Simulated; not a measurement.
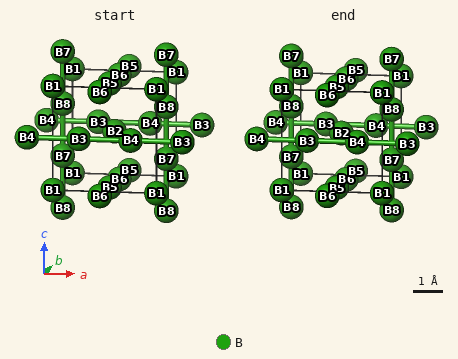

The structure of a crystal of B (a generated structure, set up in Pm-3n) before (left) and after (right) a relaxation, at one scale.

Style: ball-and-stick. Shown: the cell of the calculation, slightly off an axis.

Phase: A15.

Level of theory: DFT, LDA (PW92), plane waves (420 eV) with PAW, scalar-relativistic. (plane-wave cutoff 420 eV; k-point mesh 7 × 7 × 7; occupations fermi dirac; smearing width 0.1 eV; no spin polarisation; cell and atoms relaxed; force threshold 0.01 eV/Å; at most 60 steps)

**What changed between the two?**

No atom moves by more than 0.005 Å relative to the cell. Cell: a = b = c 3.743 → 3.623 Å (−3.2 %). Volume −9.3 %. Near-neighbour distances that change, for instance: B3–B4 1.871 → 1.811 Å. The space group stays Pm-3n (No. 223). After 4 accepted moves (6 points after the start) the energy has fallen by 43.4 meV per atom. All forces vanish by symmetry, so only the cell relaxes. Pressure: −21.07 GPa at the start and 0.00 GPa at the end. At 2 points the geometry stayed and the basis and grid were re-selected for the new cell (energy shift of 0.9 meV per atom at most each time). The program noted that a PAW file was made for another functional than the run's.

The run behind this (8 atoms in its input) took 7.8 s on 2 threads (processor not recorded). The program was a development build.
